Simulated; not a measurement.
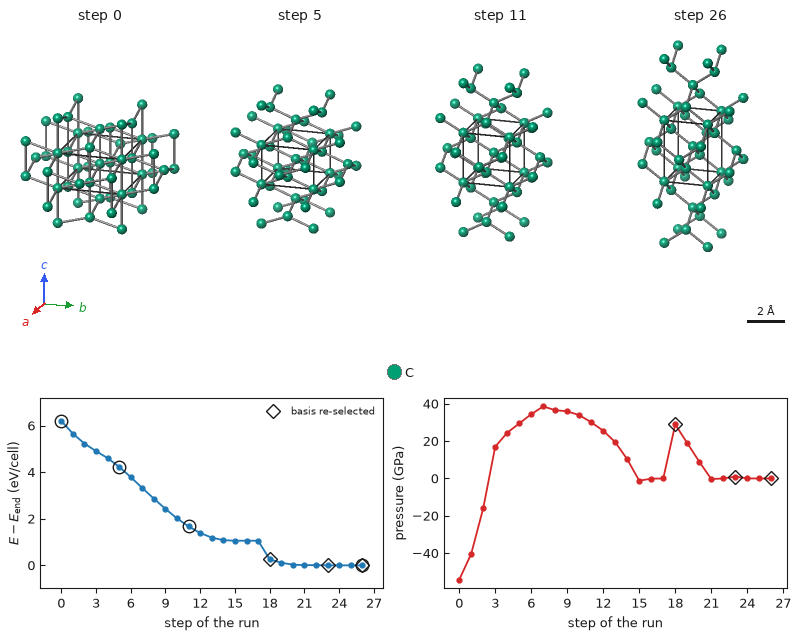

Frames of a relaxation of crystalline C (a generated structure, set up in I4_1/amd), marked on the history of the run. Style: ball-and-stick. Shown: the conventional cell (2 times the calculation's cell), from a free direction. Lengths and directions refer to the drawn axes.

Phase: beta-Sn type.

Level of theory: DFT, PBEsol, plane waves (420 eV) with PAW, scalar-relativistic. Set-up: plane-wave cutoff 420 eV; k-point mesh 17 × 17 × 12; occupations fermi dirac; smearing width 0.1 eV; no spin polarisation; cell and atoms relaxed; force threshold 0.01 eV/Å; at most 60 steps.

What happens along the run?

Answer. No atom moves by more than 0.005 Å relative to the cell. The volume changes by −19.2 %, with a = b 3.706 → 2.513 Å (−32.2 %), c 2.023 → 3.554 Å (+75.6 %). Some distances before and after: C–C 2.023 → 3.554 Å, C–C 1.921 → 1.539 Å. Among the angles between lasting bonds that change: C–C–C 149.5° → 109.5°, C–C–C 94.0° → 109.5°. The space group (tolerance 0.01 Å) goes from I4_1/amd (No. 141) to Fd-3m (No. 227). Over 23 accepted moves (26 points after the start) the energy falls by 6.204 eV per cell of the calculation. The largest force component goes from 0.0093 to under 0.0001 eV/Å. The pressure goes from −54.24 to 0.01 GPa. The SCF was repeated 3 times at an unchanged geometry on a basis and grid sized afresh for the cell, which shifted the energy by 0.799 eV per cell of the calculation at most. The program noted that a PAW file was made for another functional than the run's. Energy changes below include the shifts from bases selected anew. From step 0 to 5: volume −25.6 %, energy −1.975 eV per cell of the calculation. From step 5 to 11: volume −0.4 %, energy −2.560 eV per cell of the calculation. From step 11 to 26: volume +8.9 %, energy −1.669 eV per cell of the calculation.

```tsv
step	E − E(0), meV/atom	largest force component, eV/Å	pressure, GPa	volume, Å³/atom	note
0	0.00	0.0093	-54.24	6.947	
1	-274.18	0.0253	-40.31	6.184	
2	-486.26	0.0322	-15.98	5.609	
3	-649.67	0.0366	16.98	5.216	
4	-798.45	0.0006	24.49	5.184	
5	-987.51	0.0142	29.45	5.171	
6	-1206.11	0.0444	34.42	5.152	
7	-1442.49	0.0695	38.58	5.124	
8	-1670.01	0.0755	36.57	5.142	
9	-1890.86	0.0721	35.95	5.138	
10	-2094.23	0.0551	33.92	5.139	
11	-2267.75	0.0467	30.07	5.150	
12	-2407.40	0.0370	25.57	5.160	
13	-2506.60	0.0235	19.43	5.180	
14	-2561.24	0.0100	10.29	5.226	
15	-2573.02	0.0026	-1.19	5.307	
16	-2573.13	0.0008	-0.11	5.296	
17	-2573.14	0.0001	-0.01	5.295	
18	-2972.69	0.0001	28.92	5.295	same geometry, new basis
19	-3046.18	0.0005	18.95	5.392	
20	-3087.33	0.0009	9.02	5.496	
21	-3097.35	0.0003	-0.30	5.601	
22	-3097.44	0.0004	0.00	5.598	
23	-3102.03	0.0004	1.02	5.598	same geometry, new basis
24	-3102.03	0.0003	0.05	5.610	
25	-3102.03	0.0001	0.00	5.610	
26	-3102.11	0.0000	0.01	5.610	same geometry, new basis
```

The PBEsol relaxation behind this (2 atoms in its input) took 46 s of wall time on 2 threads of Intel Xeon 6975P-C (Granite Rapids). The host was shared, so the time is rough. The program was a development build.
